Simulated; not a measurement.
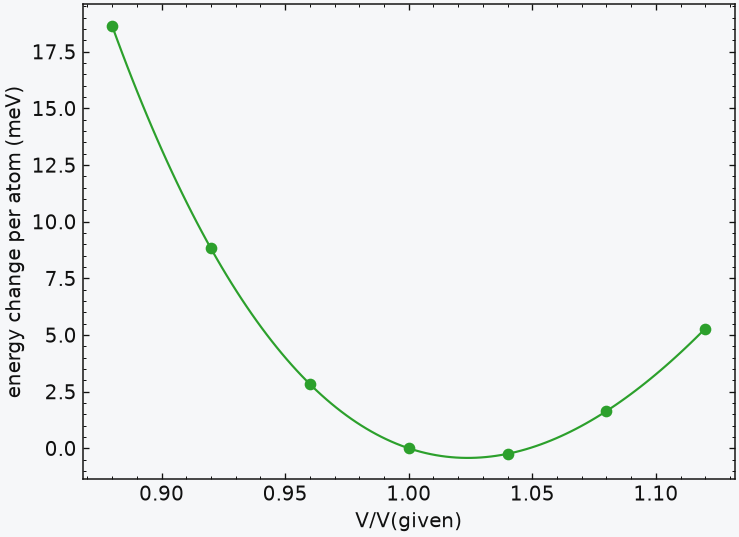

The figure shows the energy change per atom against V/V(given) for Yb, space group Fd-3m (No. 227).

Cell as given: a = 6.275 Å, b = 6.275 Å, c = 6.275 Å, α = 60.00°, β = 60.00°, γ = 60.00°; 2 atoms.

How it was computed, with an electronic-structure code: plane-wave DFT, scalar-relativistic PAW made under PBE with cores redone for the functional, no dispersion; the given relaxed cell is scaled uniformly, energy at zero smearing counts from the unscaled cell, pressure at the given Fermi-Dirac smearing is positive in compression. Level: revPBE, no spin polarisation.

wave cutoff 420 eV; smearing width 0.1 eV; k mesh 7×7×7.

V(given) is 87.34 Å³/atom.

> How stiff is the solid, and where is its volume at rest?

A third-order Birch–Murnaghan fit gives V0 = 89.43 Å³/atom, B0 = 2.69 GPa and B′ = 4.0.

Timing: 7 timed runs behind this (revPBE equation of state; inputs of 2 atoms) needed 1.8 to 2.8 s of wall time each (median 2.4 s), on 2 threads (processor not recorded). The program was a development build.
